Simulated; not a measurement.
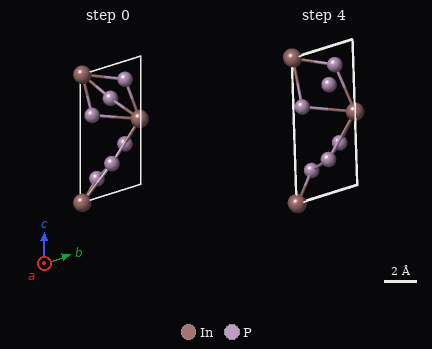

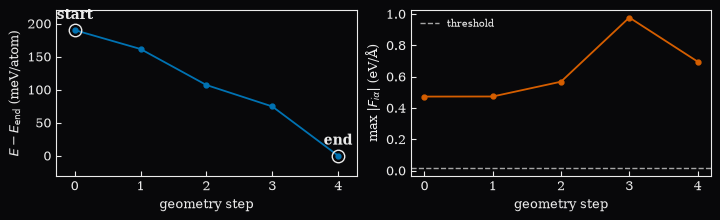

First and last geometry of a relaxation of a crystal of InP3 (built on the BiF3 (D0_3)_225 type) (coarse preliminary run), with the history of the run. The picture is a ball-and-stick view of the cell of the calculation, reduced to other axes, seen along the a axis. Lengths and directions refer to the drawn axes.

Computed with an electronic-structure code, DFT PBE, scalar-relativistic, plane waves, PAW. Settings: plane-wave cutoff 420 eV; k-point mesh 6 × 6 × 6; occupations gaussian; smearing width 0.1 eV; no spin polarisation; cell and atoms relaxed; force threshold 0.015 eV/Å; at most 120 steps.

What do the curves and the structures tell?

Answer. The run was cut off at its time limit before it had confirmed the relaxation, so the last structure need not be the relaxed one. A P atom moves most relative to the cell: 0.54 Å roughly along [−3 2 0]. Largest moves by element: P 0.54 Å, In 0.28 Å. The volume changes by +14.8 %, with a 4.560 → 4.600 Å (+0.9 %), b 4.624 → 4.642 Å (+0.4 %), c 8.128 → 9.235 Å (+13.6 %), α 74.7° → 76.8°, β 89.7° → 91.2°, γ 60.9° → 59.9°. Near-neighbour distances that change, for instance: P–P 2.788 → 3.702 Å, P–P 2.936 → 3.558 Å, In–P 2.686 → 3.254 Å, P–P 2.669 → 2.139 Å. New bonds form: P–P (2.61 → 2.11 Å), P–P (2.67 → 2.14 Å). Among the angles between lasting bonds that change: P–In–P 77.7° → 94.9°, P–In–P 78.9° → 95.5°, P–In–P 178.2° → 162.5°. The space group stays P1 (No. 1). After 4 geometry steps the energy has fallen by 190 meV per atom. Largest force component: 0.47 eV/Å at the start, 0.7 eV/Å at the end. The pressure goes from 0.31 to 1.69 GPa. Cost: 2.7 min on 1 thread of Intel(R) Xeon(R) 6975P-C (Granite Rapids), with other jobs on the host, peak memory 0.71 GiB.

```
step  E − E(0), meV/atom  largest force component, eV/Å  pressure, GPa  volume, Å³/atom
   0                0.00                         0.4728           0.31           17.855
   1              -28.62                         0.4733          -0.09           17.999
   2              -83.13                         0.5679           2.16           18.327
   3             -115.63                         0.9774           5.01           19.008
   4             -190.20                         0.6962           1.69           20.505
```
